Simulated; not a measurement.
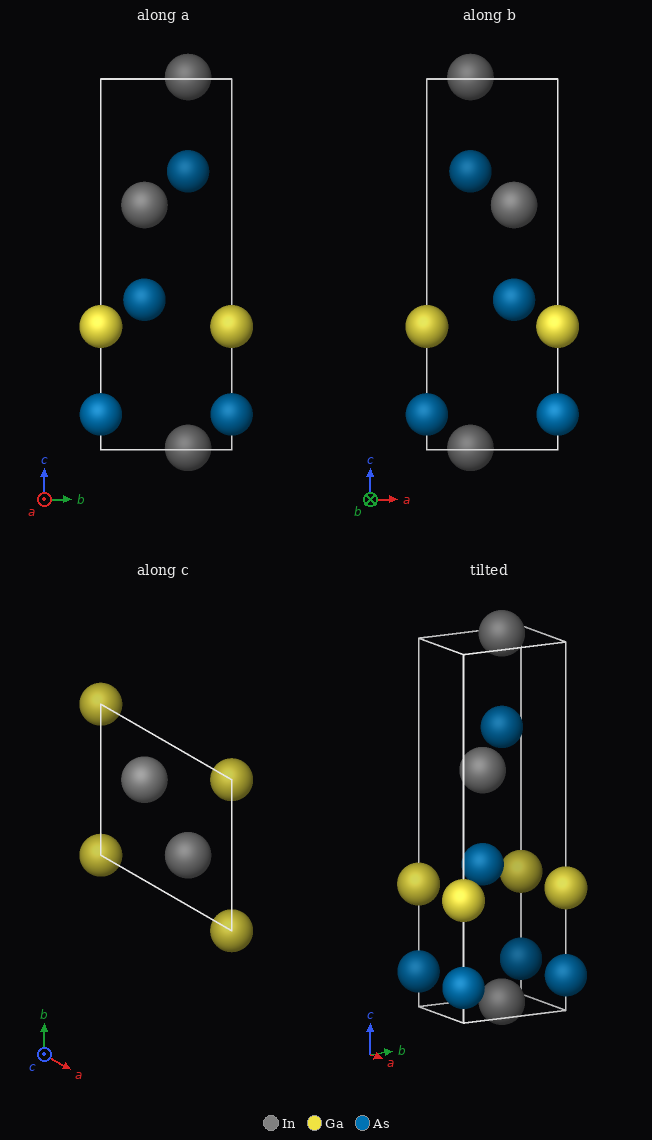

Drawn in the spheres-only manner and seen along the a axis, along the b axis, along the c axis and slightly off an axis. The wireframe shows the conventional unit cell.

Lattice parameters: a = 4.2728 Å, b = 4.2728 Å, c = 10.4922 Å, α = 90.000°, β = 90.000°, γ = 120.000°.

### Give the structure in the form of a CIF with its space group and independent sites, with free fractional coordinates to two decimals.

```cif
data_structure
_symmetry_space_group_name_H-M 'P 3 m 1'
_symmetry_Int_Tables_number 156
_cell_length_a 4.2728
_cell_length_b 4.2728
_cell_length_c 10.4922
_cell_angle_alpha 90.000
_cell_angle_beta 90.000
_cell_angle_gamma 120.000
_cell_volume 165.89
loop_
_atom_site_label
_atom_site_type_symbol
_atom_site_symmetry_multiplicity
_atom_site_Wyckoff_symbol
_atom_site_fract_x
_atom_site_fract_y
_atom_site_fract_z
_atom_site_occupancy
In1 In 1 b 0.3333 0.6667 0.01 1
In2 In 1 c 0.6667 0.3333 0.66 1
Ga1 Ga 1 a 0.00 0.00 0.33 1
As1 As 1 b 0.3333 0.6667 0.75 1
As2 As 1 c 0.6667 0.3333 0.40 1
As3 As 1 a 0.00 0.00 0.10 1
```

The structure comes from a structure type filled with these elements by a generator (whether the compound takes this form wasn't checked). The structure drawn was relaxed with DFT PBE, scalar-relativistic, plane waves, PAW.

Timing: the PBE cell relaxation behind this (6 atoms in its input) took 41 s (wall time) on 4 threads of Arm Neoverse V1, with a peak memory of 0.79 GiB. Launch command: `dft run input.yaml --threads 4 --pin off --max-ram 8192MiB --backend cpu --events-out ev --progress --plain --runs-dir out`. The host was shared, and the program was a development build.
